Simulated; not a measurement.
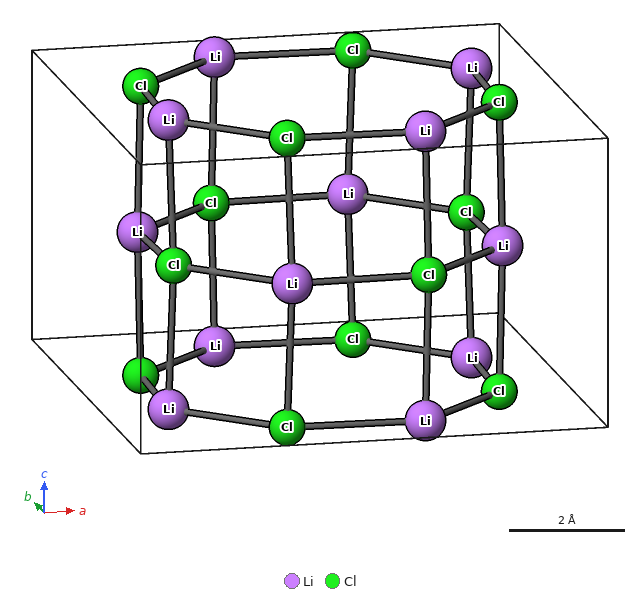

Lattice vibrations of solid LiCl (a generated structure), at the zone centre. Style: ball-and-stick. Shown: the conventional cell (2 times the calculation's cell), slightly off an axis. Lengths and directions refer to the drawn axes.

The calculation used an electronic-structure code, DFT PBE, scalar-relativistic, plane waves, PAW. Settings: plane-wave cutoff 420 eV; k-point mesh 6 × 6 × 6; occupations fixed; no spin polarisation.

Frequencies are those without the non-analytic (LO–TO) term.

### Give the spectrum at this point.

The calculation's cell holds 8 atoms, so there are 21 optical modes, in 14 levels when close ones are counted together. No level is unstable.

| level | symmetry | frequency (cm⁻¹) | activity |
| --- | --- | --- | --- |
| 1 | A₂g | 52 | silent |
| 2 | A₂u | 114 | infrared-active |
| 3 | B₁g | 116 | Raman-active |
| 4 | 5-fold | 150 | not assigned |
| 5 | E_g | 164 | Raman-active |
| 6 | B₁u | 171 | silent |
| 7 | A₁g | 194 | Raman-active |
| 8 | B₂g | 201 | Raman-active |
| 9 | A₂g | 212 | silent |
| 10 | B₁g | 234 | Raman-active |
| 11 | E_u | 275 | infrared-active |
| 12 | E_u | 300 | infrared-active |
| 13 | A₁g | 318 | Raman-active |
| 14 | B₂g | 367 | Raman-active |

The modes drawn as arrows (one member of each degenerate set), 6 of the levels:

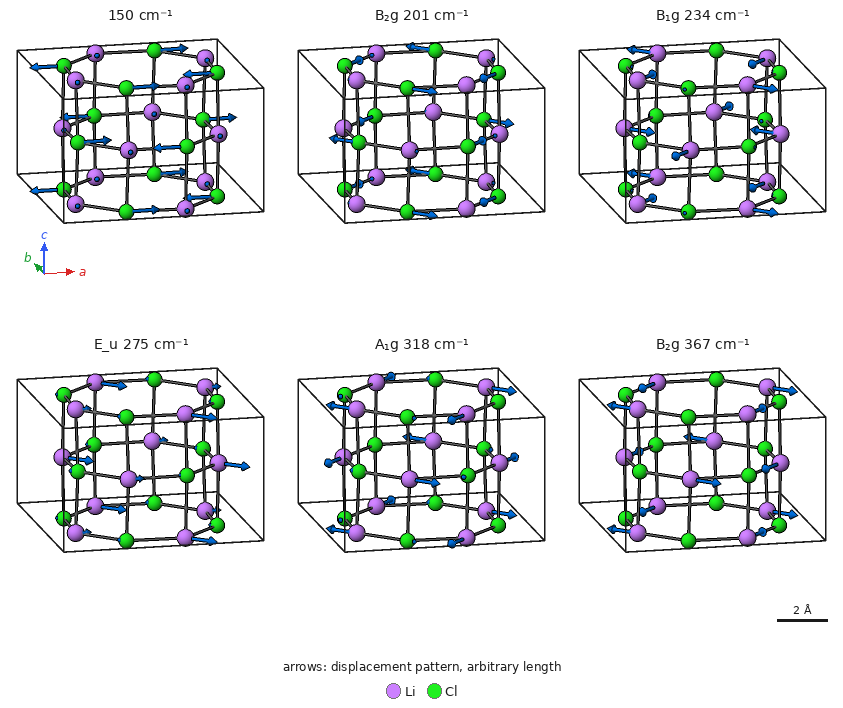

A run of the PBE phonon calculation behind this took 8.2 min on 4 threads of Intel Xeon Platinum 8259CL (Skylake/Cascade Lake), with a peak memory of 2.6 GiB. Launch command: `dft run input.yaml --threads 4 --pin off --max-ram 8192MiB --backend cpu --events-out ev --progress --plain --runs-dir out`. The host was shared, and the program was a development build.
